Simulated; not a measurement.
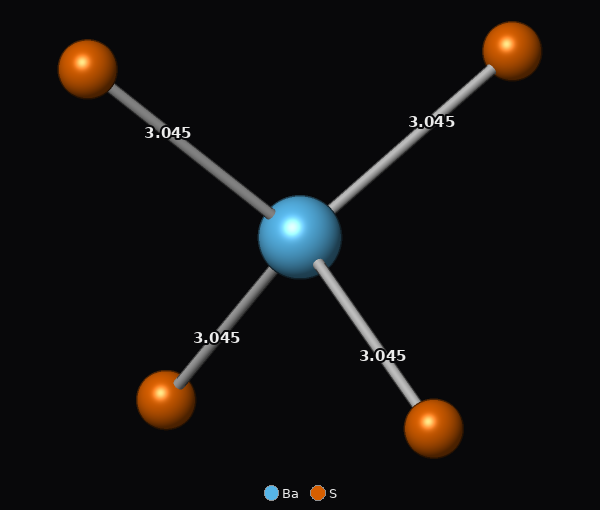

The surroundings of site Ba1 (at 0.000, 0.000, 0.000) in BaS (F-43m), with bond lengths in Å.

Source of the atomic positions: the end point of a relaxation with the program, DFT, PBE, PAW with the program's default frozen-core files, scalar-relativistic; the starting structure was generated, so it need not be a known form of this composition.

```yaml
crystal:
  lattice:
    - [7.03227, 0.00000, 0.00000]
    - [0.00000, 7.03227, 0.00000]
    - [0.00000, 0.00000, 7.03227]
  atoms:
    - { symbol: Ba, position: [0.00000, 0.00000, 0.00000] }
    - { symbol: S, position: [0.25000, 0.25000, 0.75000] }
    - { symbol: Ba, position: [0.00000, 0.50000, 0.50000] }
    - { symbol: S, position: [0.25000, 0.75000, 0.25000] }
    - { symbol: Ba, position: [0.50000, 0.00000, 0.50000] }
    - { symbol: S, position: [0.75000, 0.25000, 0.25000] }
    - { symbol: Ba, position: [0.50000, 0.50000, 0.00000] }
    - { symbol: S, position: [0.75000, 0.75000, 0.75000] }
```

Bond valence s = exp((R0 − d)/b), R0 fitted to published crystal structures with b = 0.37 Å; R0 in Å: Ba2+–S 2.758.

**Calculate the bond-valence sum of Ba1 from the bonds drawn.**

4 × 0.460 = 1.84 v.u., against a formal valence of 2: underbonded (bonds long for this ion) by 0.16.

**And over the whole structure?**

```
site              x, y, z  formal valence  bond-valence sum  difference
 Ba1  0.000, 0.000, 0.000              +2              1.84       -0.16
  S1  0.250, 0.250, 0.750              −2              1.84       -0.16
```

These sums include all anions within 5 Å. The global instability index (root mean square of the differences over all atoms) is 0.16 v.u.: moderate strain, common in real structures. Cells relaxed with PBE tend to have slightly long bonds, which would lower such sums; a cell held at other lengths needn't follow.

The run behind this (2 atoms in its input) took 7.2 s (wall time) on one thread (processor not recorded). The command was `dft run input.yaml --threads 1 --pin off --max-ram 2048MiB --backend cpu --events-out ev --progress --plain --runs-dir out`. The program was a development build.
